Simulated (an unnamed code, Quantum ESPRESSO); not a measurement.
# H-CC-F chair, 1 layer in a field-effect set-up, part 2 of 7

Aim: where the induced charge goes and how the bands change when H-CC-F chair, 1 layer is doped by a gate.

Quantum ESPRESSO 7.5; plane-wave DFT, PBE, GBRV ultrasoft pseudopotentials; geometry by the unnamed code with PAW datasets.

So far: Set-up; Relaxation with the unnamed code.

## (3) Self-consistent run: neutral sheet, no gate

The neutral sheet is the reference for densities and bands.

Level of this step: plane-wave DFT, PBE, GBRV ultrasoft pseudopotentials (Quantum ESPRESSO 7.5).

Input file g0.in:

```
&control
  prefix = 'g0'
  outdir = './out'
  pseudo_dir = './pseudo'
  calculation = 'scf'
  tprnfor = .true.
  tefield = .true.
  dipfield = .true.
/
&system
  ibrav = 0
  nat = 4
  ntyp = 3
  ecutwfc = 40
  ecutrho = 200
  occupations = 'smearing'
  smearing = 'fd'
  degauss = 0.004
  edir = 3
  emaxpos = 0.220869
  eopreg = 0.01
  eamp = 0.0
  nbnd = 14
/
&electrons
  conv_thr = 1e-07
  mixing_beta = 0.4
  electron_maxstep = 120
  mixing_mode = 'local-TF'
/
ATOMIC_SPECIES
  F   18.9984  f_pbe_v1.4.uspp.F.UPF
  C   12.0110  c_pbe_v1.2.uspp.F.UPF
  H   1.0080  h_pbe_v1.4.uspp.F.UPF
CELL_PARAMETERS angstrom
  2.57322801752026 0.00000000000000 0.00000000000000
  -1.28661400876013 2.22848083290242 -0.00000000000000
  0.00000000000000 -0.00000000000000 24.90666666670000
ATOMIC_POSITIONS crystal
  F   0.666666666667 0.333333333333 0.440588767710
  C   0.666666666667 0.333333333333 0.495759746246
  C   0.333333333333 0.666666666667 0.514860390657
  H   0.333333333333 0.666666666667 0.559230067587
K_POINTS automatic
  18 18 1 0 0 0
```

Launch:

```console
> OMP_NUM_THREADS=1 mpirun -n 4 pw.x -nk 4 -in g0.in > g0.out
```

The program printed:

```text
Program PWSCF v.7.5 starts
[citation notice left out]

     Parallel version (MPI & OpenMP), running on       4 processor cores
     Number of MPI processes:                 4
     Threads/MPI process:                     1

     MPI processes distributed on     1 nodes
[...]
Current dimensions of program PWSCF are:
     Max number of different atomic species (ntypx) = 10
     Max number of k-points (npk) =  40000
     Max angular momentum in pseudopotentials (lmaxx) =  4
     Presently no symmetry can be used with electric field

     K-points division:     npool     =       4
     Subspace diagonalization in iterative solution of the eigenvalue problem:
     a serial algorithm will be used

     G-vector sticks info
     --------------------
     sticks:   dense  smooth     PW     G-vecs:    dense   smooth      PW
     Sum         313     253     91                45739    32901    7129

     Using Slab Decomposition

     bravais-lattice index     =            0
     lattice parameter (alat)  =       4.8627  a.u.
     unit-cell volume          =     963.8277 (a.u.)^3
     number of atoms/cell      =            4
     number of atomic types    =            3
     number of electrons       =        16.00
     number of Kohn-Sham states=           14
     kinetic-energy cutoff     =      40.0000  Ry
     charge density cutoff     =     200.0000  Ry
     scf convergence threshold =      1.0E-07
     mixing beta               =       0.4000
     number of iterations used =            8  local-TF  mixing
     Exchange-correlation=  SLA  PW   PBX  PBC
                           (   1   4   3   4   0   0   0)

     celldm(1)=   4.862696  celldm(2)=   0.000000  celldm(3)=   0.000000
     celldm(4)=   0.000000  celldm(5)=   0.000000  celldm(6)=   0.000000

     crystal axes: (cart. coord. in units of alat)
               a(1) = (   1.000000   0.000000   0.000000 )
               a(2) = (  -0.500000   0.866025  -0.000000 )
               a(3) = (   0.000000  -0.000000   9.679153 )

     reciprocal axes: (cart. coord. in units 2 pi/alat)
               b(1) = (  1.000000  0.577350  0.000000 )
               b(2) = ( -0.000000  1.154701  0.000000 )
               b(3) = ( -0.000000  0.000000  0.103315 )

     PseudoPot. # 1 for F  read from file:
     ./pseudo/f_pbe_v1.4.uspp.F.UPF
     Pseudo is Ultrasoft, Zval =  7.0
     Generated by new atomic code, or converted to UPF format
     Using radial grid of  799 points,  4 beta functions with:
                l(1) =   0
                l(2) =   0
                l(3) =   1
                l(4) =   1
     Q(r) pseudized with  8 coefficients,  rinner =    0.950   0.950   0.950

     PseudoPot. # 2 for C  read from file:
     ./pseudo/c_pbe_v1.2.uspp.F.UPF
     Pseudo is Ultrasoft + core correction, Zval =  4.0
     Generated by new atomic code, or converted to UPF format
     Using radial grid of  721 points,  4 beta functions with:
                l(1) =   0
                l(2) =   0
                l(3) =   1
                l(4) =   1
     Q(r) pseudized with  8 coefficients,  rinner =    1.100   1.100   1.100

     PseudoPot. # 3 for H  read from file:
     ./pseudo/h_pbe_v1.4.uspp.F.UPF
     Pseudo is Ultrasoft, Zval =  1.0
     Generated by new atomic code, or converted to UPF format
     Using radial grid of  615 points,  2 beta functions with:
                l(1) =   0
                l(2) =   0
     Q(r) pseudized with  8 coefficients,  rinner =    0.700

     atomic species   valence    mass     pseudopotential
     F                 7.00    18.99840     F ( 1.00)
     C                 4.00    12.01100     C ( 1.00)
     H                 1.00     1.00800     H ( 1.00)

     No symmetry found

   Cartesian axes

     site n.     atom                  positions (alat units)
         1        F      tau(   1) = (   0.5000000   0.2886751   4.2645259  )
         2        C      tau(   2) = (   0.5000000   0.2886751   4.7985342  )
         3        C      tau(   3) = (  -0.0000000   0.5773503   4.9834123  )
         4        H      tau(   4) = (  -0.0000000   0.5773503   5.4128732  )

     number of k points=   164  Fermi-Dirac smearing, width (Ry)=  0.0040

     Number of k-points >= 100: set verbosity='high' to print them.

     Dense  grid:    45739 G-vectors     FFT dimensions: (  24,  24, 216)

     Smooth grid:    32901 G-vectors     FFT dimensions: (  20,  20, 192)

     Initial potential from superposition of free atoms

     starting charge      15.9999, renormalised to      16.0000

     negative rho (up, down):  4.856E-04 0.000E+00

     Adding external electric field

     Computed dipole along edir(3) :
        Dipole                0.0001 Ry au,          0.0003 Debye
        Dipole field          0.0000 Ry au,

        Potential amp.       -0.0002 Ry
        Total length         46.5961 bohr

     Starting wfcs are   13 randomized atomic wfcs +    1 random wfcs

     Self-consistent Calculation

     iteration #  1     ecut=    40.00 Ry     beta= 0.40
     Davidson diagonalization with overlap
     ethr =  1.00E-02,  avg # of iterations =  7.8

     negative rho (up, down):  9.358E-06 0.000E+00

     Adding external electric field

     Computed dipole along edir(3) :
        Dipole               -0.0192 Ry au,         -0.0487 Debye
        Dipole field         -0.0002 Ry au,

        Potential amp.        0.0233 Ry
        Total length         46.5961 bohr

     total energy              =     -72.77956281 Ry
     estimated scf accuracy    <       0.30751067 Ry

     iteration #  2     ecut=    40.00 Ry     beta= 0.40
[...]
negative rho (up, down):  1.676E-06 0.000E+00

[...]
Dipole               -0.0529 Ry au,         -0.1346 Debye
[...]
total energy              =     -72.73815951 Ry
     estimated scf accuracy    <       0.14342582 Ry

     iteration #  3     ecut=    40.00 Ry     beta= 0.40
[...]
negative rho (up, down):  2.510E-06 0.000E+00

[...]
Dipole               -0.0622 Ry au,         -0.1581 Debye
[...]
Dipole               -0.0058 Ry au,         -0.0148 Debye
[...]
total energy              =     -72.73969485 Ry
     estimated scf accuracy    <       0.00880712 Ry

     iteration #  6     ecut=    40.00 Ry     beta= 0.40
[...]
negative rho (up, down):  7.056E-03 0.000E+00

[...]
Dipole                0.0732 Ry au,          0.1860 Debye
[...]
total energy              =     -72.73889321 Ry
     estimated scf accuracy    <       0.00461810 Ry

     iteration #  7     ecut=    40.00 Ry     beta= 0.40
[...]
negative rho (up, down):  5.330E-03 0.000E+00

[...]
Dipole                0.1085 Ry au,          0.2757 Debye
[...]
total energy              =     -72.73847745 Ry
     estimated scf accuracy    <       0.00242670 Ry

     iteration #  8     ecut=    40.00 Ry     beta= 0.40
[...]
negative rho (up, down):  4.253E-03 0.000E+00

[...]
Dipole                0.1542 Ry au,          0.3919 Debye
[...]
total energy              =     -72.73813639 Ry
     estimated scf accuracy    <       0.00146731 Ry

     iteration #  9     ecut=    40.00 Ry     beta= 0.40
[...]
negative rho (up, down):  4.556E-03 0.000E+00

[...]
Dipole                0.2087 Ry au,          0.5305 Debye
[...]
total energy              =     -72.73774618 Ry
     estimated scf accuracy    <       0.00094527 Ry

     iteration # 10     ecut=    40.00 Ry     beta= 0.40
[...]
negative rho (up, down):  4.500E-03 0.000E+00

[...]
Dipole                0.2221 Ry au,          0.5645 Debye
[...]
total energy              =     -72.73769700 Ry
     estimated scf accuracy    <       0.00042578 Ry

     iteration # 11     ecut=    40.00 Ry     beta= 0.40
[...]
negative rho (up, down):  3.460E-03 0.000E+00

[...]
Dipole                0.2453 Ry au,          0.6235 Debye
[...]
total energy              =     -72.73756656 Ry
     estimated scf accuracy    <       0.00029294 Ry

     iteration # 12     ecut=    40.00 Ry     beta= 0.40
[...]
negative rho (up, down):  2.621E-03 0.000E+00

[...]
Dipole                0.2580 Ry au,          0.6559 Debye
[...]
total energy              =     -72.73755781 Ry
     estimated scf accuracy    <       0.00013690 Ry

     iteration # 13     ecut=    40.00 Ry     beta= 0.40
[...]
negative rho (up, down):  2.620E-03 0.000E+00

[...]
Dipole                0.2789 Ry au,          0.7090 Debye
[...]
total energy              =     -72.73754192 Ry
     estimated scf accuracy    <       0.00007191 Ry

     iteration # 14     ecut=    40.00 Ry     beta= 0.40
[...]
negative rho (up, down):  1.968E-03 0.000E+00

[...]
Dipole                0.2845 Ry au,          0.7230 Debye
[...]
total energy              =     -72.73755536 Ry
     estimated scf accuracy    <       0.00001785 Ry

     iteration # 15     ecut=    40.00 Ry     beta= 0.40
[...]
negative rho (up, down):  5.922E-04 0.000E+00

[...]
Dipole                0.2926 Ry au,          0.7437 Debye
[...]
total energy              =     -72.73754463 Ry
     estimated scf accuracy    <       0.00001079 Ry

     iteration # 16     ecut=    40.00 Ry     beta= 0.40
[...]
negative rho (up, down):  3.454E-04 0.000E+00

[...]
Dipole                0.2937 Ry au,          0.7464 Debye
[...]
total energy              =     -72.73754789 Ry
     estimated scf accuracy    <       0.00000182 Ry

     iteration # 17     ecut=    40.00 Ry     beta= 0.40
[...]
negative rho (up, down):  2.981E-04 0.000E+00

[...]
Dipole                0.2935 Ry au,          0.7460 Debye
[...]
total energy              =     -72.73754897 Ry
     estimated scf accuracy    <       0.00000086 Ry

     iteration # 18     ecut=    40.00 Ry     beta= 0.40
[...]
negative rho (up, down):  2.680E-04 0.000E+00

[...]
Dipole                0.2933 Ry au,          0.7455 Debye
[...]
total energy              =     -72.73754897 Ry
     estimated scf accuracy    <       0.00000016 Ry

     iteration # 19     ecut=    40.00 Ry     beta= 0.40
[...]
negative rho (up, down):  2.627E-04 0.000E+00

[...]
Dipole                0.2930 Ry au,          0.7447 Debye
[...]
End of self-consistent calculation

     Number of k-points >= 100: set verbosity='high' to print the bands.

     the Fermi energy is    -1.6548 ev

!    total energy              =     -72.73754911 Ry
     estimated scf accuracy    <       0.00000006 Ry
     smearing contrib. (-TS)   =      -0.00000000 Ry
     internal energy E=F+TS    =     -72.73754911 Ry

     The total energy is F=E-TS. E is the sum of the following terms:
     one-electron contribution =    -925.75677742 Ry
     hartree contribution      =     466.60499414 Ry
     xc contribution           =     -17.31858083 Ry
     ewald contribution        =     403.73169595 Ry
     electric field correction =       0.00111906 Ry

     convergence has been achieved in  19 iterations

     negative rho (up, down):  2.627E-04 0.000E+00

     Forces acting on atoms (cartesian axes, Ry/au):

     atom    1 type  1   force =    -0.00000003    0.00000002   -0.01071999
     atom    2 type  2   force =     0.00000003    0.00000001    0.00970634
     atom    3 type  2   force =     0.00000001    0.00000000   -0.00403680
     atom    4 type  3   force =    -0.00000002   -0.00000004    0.00505045

     Total force =     0.015841     Total SCF correction =     0.000610

[...]
=------------------------------------------------------------------------------=
   JOB DONE.
=------------------------------------------------------------------------------=
[key lines of the parts left out:]
Dipole field          0.0038 Ry au,
```

Numbers from this step:

| Item | Value |
| --- | --- |
| free energy | -989.6448 eV |
| Fermi energy | -1.655 eV |
| dipole along the normal | 0.1550 e·Å |
| valence top, on the run's zero | -2.742 eV |
| conduction bottom, on the run's zero | -0.1214 eV |
| gap by band count | 2.620 eV |

The run needed 19 iterations to bring the estimated error under 1e-07 Ry.

## (4) Valence density

The density shows how far the electrons spill into the vacuum.

Input file g0.rho.in:

```
&inputpp
  prefix = 'g0'
  outdir = './out'
  filplot = 'g0.rho.dat'
  plot_num = 0
/
```

Launch:

```console
> OMP_NUM_THREADS=1 mpirun -n 4 pp.x -in g0.rho.in > g0.rho.out
```

The program printed:

```text
[banner, memory and clock lines left out]
Program POST-PROC v.7.5 starts

          URL

     ./out/g0.save/

     IMPORTANT: XC functional enforced from input :
     Exchange-correlation= PBE
                           (   1   4   3   4   0   0   0)
     Any further DFT definition will be discarded
     Please, verify this is what you really want

     negative rho (up, down):  2.627E-04 0.000E+00

     Adding external electric field

     Computed dipole along edir(3) :
        Dipole                0.2930 Ry au,          0.7447 Debye
        Dipole field          0.0038 Ry au,

        Potential amp.       -0.3560 Ry
        Total length         46.5961 bohr

     Calling punch_plot, plot_num =   0
     Writing data to file  g0.rho.dat
     Message from routine chdens:
     namelist plot not found or invalid, exiting
```

Read from the output:

| Item | Value |
| --- | --- |
| electrons by integration | 16.00 e |

Mean over planes. Valence density, planar mean against z:

| z (Å) | valence density, planar mean (e/Å³) |
| --- | --- |
| 8 | 8.0e-6 |
| 10 | 0.0480 |
| 12 | 0.532 |
| 14 | 0.219 |
| 16 | 4.1e-4 |
| 18 | 0 |

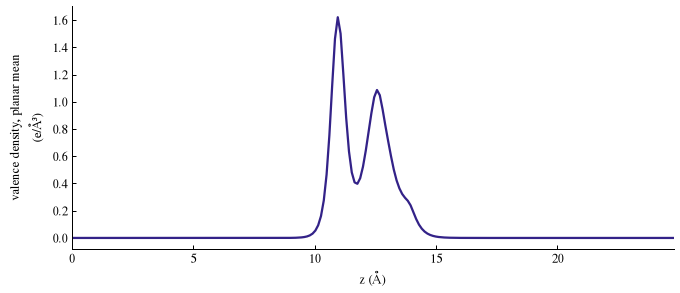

Valence density, planar mean against z.

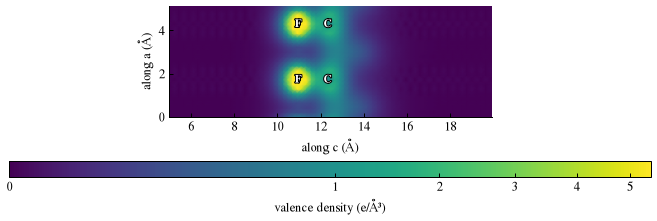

Valence density in the ca plane at fractional y = 0.333, with atoms of F and C within 0.2 Å of it. It is the smooth field of the valence electrons, not physical close to the nuclei. The colour scale is stretched toward low values. The far vacuum is left out of the map.

## (5) Electrostatic potential

The neutral sheet's potential is written as the reference.

Input file g0.pot.in:

```
&inputpp
  prefix = 'g0'
  outdir = './out'
  filplot = 'g0.pot.dat'
  plot_num = 11
/
```

Launch:

```console
> OMP_NUM_THREADS=1 mpirun -n 4 pp.x -in g0.pot.in > g0.pot.out
```

(Continued in part 3 of 7.)

[Logs are printed without paths, hosts, clocks, repeated set-up lines and the standing remarks that a program may print on its own settings, such as how far it seeks lower states.]

[Hosts, paths, dates, database ids (printed as entryN), source tags and the programs' standing remarks are cut or masked in the printed files.]

[Maps of the electrostatic potential energy from the unnamed code leave out the sawtooth potential of an applied field or a dipole correction, so their vacuum need not be flat; planar profiles and work functions include it.]
